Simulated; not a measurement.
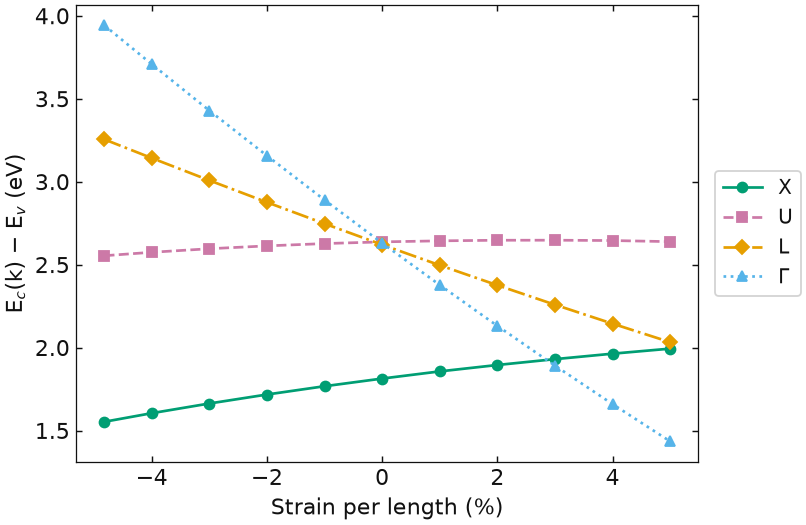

Lowest conduction level at each named k point, counted from the valence-band top at Γ. The names follow the standardised cell of this lattice; in reduced coordinates of the cell that was run, X is (−0.5, −0.5, 0), U is (−0.375, −0.375, 0.25) and L is (0, 0, 0.5).

System: zincblende AlAs, space group F-43m (No. 216), 2 atoms in the primitive cell, relaxed with r2SCAN; unstrained, cubic a = 5.678 Å. All lengths are scaled by the strain listed; symmetry fixes the atoms. Points keep the names and reduced coordinates of the unstrained primitive cell. r2SCAN, built-in PAW set, no spin polarisation, no spin-orbit coupling, 8×8×8 k mesh, 500 eV cutoff.

How does each level move from −4.82 % to +5 %?

Answer. X rises by 0.44 eV, U rises by 0.09 eV, L falls by 1.23 eV and Γ falls by 2.50 eV.

How fast do the levels move with strain?

Answer. Straight lines through the points have slopes of +45 at X, +9 at U, −125 at L and −256 at Γ (meV for each 1 % of strain). The points bend away from straight lines by up to 0.05 eV, so these are means over the range.

Does the lowest of these conduction levels change place?

Answer. Going by straight lines between the points, the lowest is the one at X up to about +2.8 % and the one at Γ beyond. With the valence top at Γ, the lowest of these transitions turns from indirect to direct near +2.8 %.

The values:
| strain | X (eV) | U (eV) | L (eV) | Γ (eV) |
| --- | --- | --- | --- | --- |
| −4.82 % | 1.55 | 2.55 | 3.26 | 3.94 |
| −4 % | 1.61 | 2.58 | 3.14 | 3.71 |
| −3 % | 1.66 | 2.60 | 3.01 | 3.43 |
| −2 % | 1.72 | 2.61 | 2.88 | 3.16 |
| −1 % | 1.77 | 2.63 | 2.75 | 2.89 |
| 0 % | 1.81 | 2.64 | 2.62 | 2.63 |
| +1 % | 1.86 | 2.64 | 2.50 | 2.38 |
| +2 % | 1.90 | 2.65 | 2.38 | 2.13 |
| +3 % | 1.93 | 2.65 | 2.26 | 1.89 |
| +4 % | 1.96 | 2.65 | 2.15 | 1.66 |
| +5 % | 1.99 | 2.64 | 2.03 | 1.44 |

Spin-orbit coupling is left out, which matters for As. The PAW data sets were made with another functional. LDA, GGA and most meta-GGA functionals understate gaps.

Run times: 11 timed runs behind this (r2SCAN single point; inputs of 2 atoms) took 1.3 to 11 s of wall time each (median 2 s), on 2 to 4 threads of AMD EPYC 7R13 (Zen 3), where recorded. Launch command of the longest: `dft run input.yaml --threads 2 --pin off --max-ram 2211MiB --backend cpu --events-out ev --progress --plain --runs-dir out`. Some hosts were shared, and the program was a development build.
